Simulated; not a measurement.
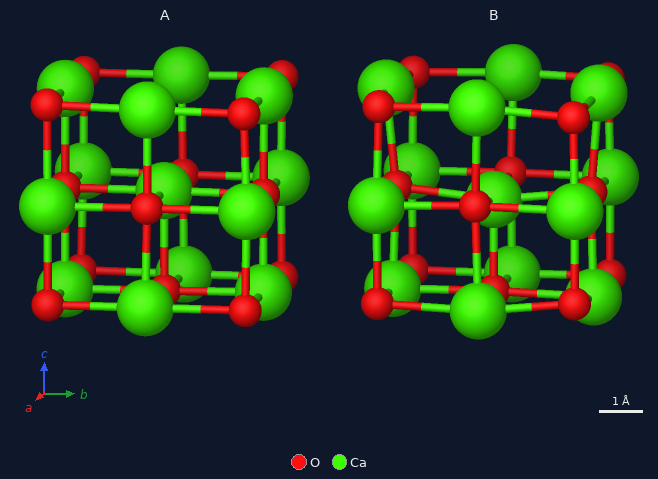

Two geometries of a defect cell of composition O31Ca31, drawn at one scale. One is the start of a relaxation, the other its converged end. The picture is a ball-and-stick view of the atoms within 4.2 Å of the atom that moves most (axes of the cell of the calculation (origin shifted)), seen slightly off an axis.

Level of theory: DFT, PBEsol, PAW, plane waves. Set-up: plane-wave cutoff 420 eV; k-point mesh 1 × 1 × 1; mesh shifted by (0.25, 0.25, 0.25); no spin polarisation; atoms relaxed in a fixed cell; force threshold 0.03 eV/Å; at most 80 steps.

**Which one is relaxed?**

Structure B is the relaxed one. Over 3 geometry steps the energy falls by 3.389 eV per cell of the calculation. Largest force component: 2.1 eV/Å at the start, 0.015 eV/Å at the end. A Ca atom moves most: 0.21 Å roughly along [1 0 −3]. Largest moves by element: Ca 0.21 Å, O 0.16 Å. The cell stays as it was. Some distances before and after: Ca–Ca 3.350 → 3.671 Å, Ca–Ca 3.380 → 3.662 Å, Ca–Ca 3.438 → 3.662 Å, Ca–O 2.404 → 2.200 Å. Among the angles between lasting bonds that change: O–Ca–O 179.1° → 168.1°, O–Ca–O 178.5° → 168.1°, O–Ca–O 89.5° → 96.3°. Cost: 3.4 s on 1 × NVIDIA GB200 with 8 threads of Arm Neoverse-V2, peak memory 1.8 GiB.
